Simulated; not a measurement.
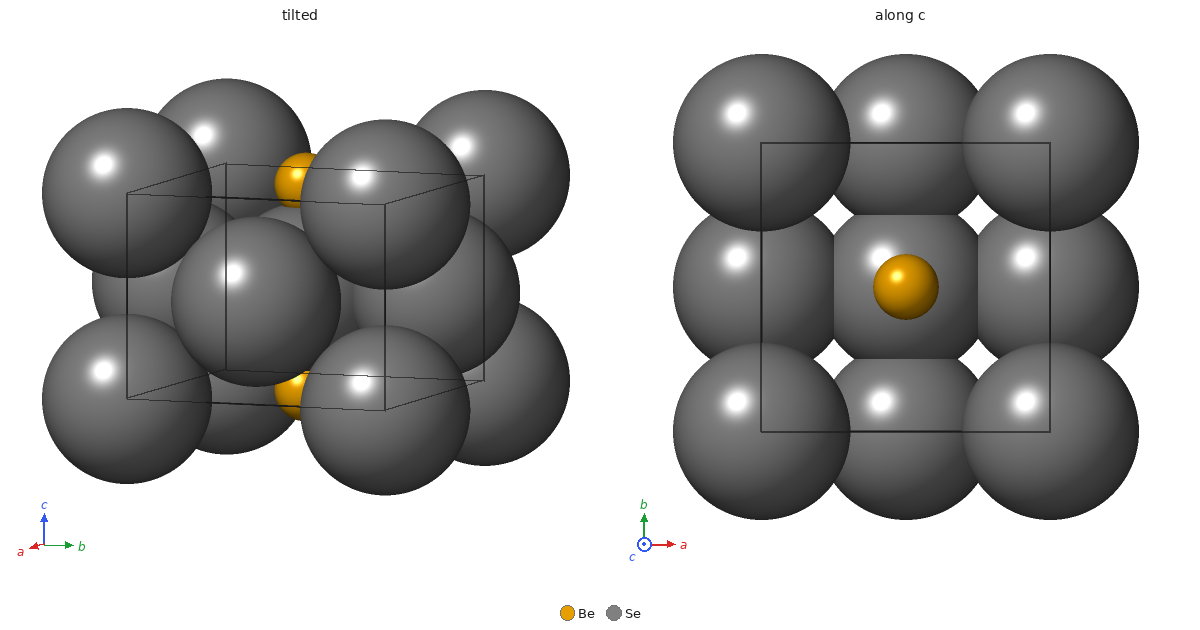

Structure drawing (space-filling), viewed slightly off an axis and along the c axis. The box is the conventional unit cell; atoms on or close to its faces, edges and corners are drawn wherever they repeat. Cell: a = 5.37 Å, b = 5.37 Å, c = 4.02 Å, α = 90.00°, β = 90.00°, γ = 90.00°.

The structure was taken from a random cell made by a generator, so it need not be a real form of the compound. Earlier steps of the study, as a rule a relaxation of our own, may have changed the cell and positions, so they can lie some per cent off the listed ones. An electronic-structure calculation with the program was run on it.

State composition, symmetry and coordination.

The formula is BeSe4. It belongs to space group P4/mmm (No. 123) and has a primitive tetragonal lattice. It has 5 atoms to the cell (1 Be, 4 Se). Each Be atom has two Se in a linear arrangement at about 2.0 Å around it. Se takes three kinds of site: 1a with no bonds drawn; 2e with two Se in a linear arrangement at about 2.7 Å; 1d with four Se and two Be in a distorted octahedral arrangement (about 2.7 Å to Se, 2.0 Å to Be).

The numbers come from DFT PBE, scalar-relativistic, plane waves, PAW, using an energy cutoff of 420 eV, the zone sampled with 8×8×10 points, Gaussian smearing of 0.1 eV, no spin polarisation.

Metal or not?

No gap: in this calculation bands cross the Fermi level.

How charged are the atoms, by the Bader scheme?

Be +1.61 e; Se -1.06 to -0.11 e.

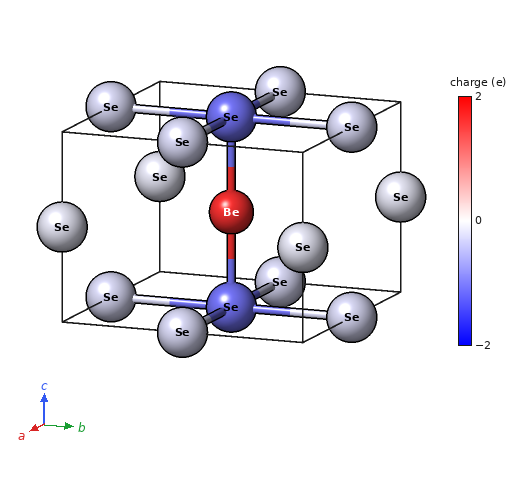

The atoms coloured by those charges. The run's cell of 5 atoms is drawn, so axes and origin can differ from the first picture.

Is the structure in equilibrium?

Yes. All forces vanish to within 0.01 eV/Å. The pressure is 0.0 GPa, close to zero.

Run time: the PBE single point behind this (5 atoms in its input) took 3.1 min on one thread of Arm Neoverse N1, with a peak memory of 0.71 GiB. Launch command: `dft run input.yaml --threads 1 --pin off --max-ram 2560MiB --backend cpu --events-out ev --progress --plain --runs-dir out`. The host was shared, and the program was a development build.
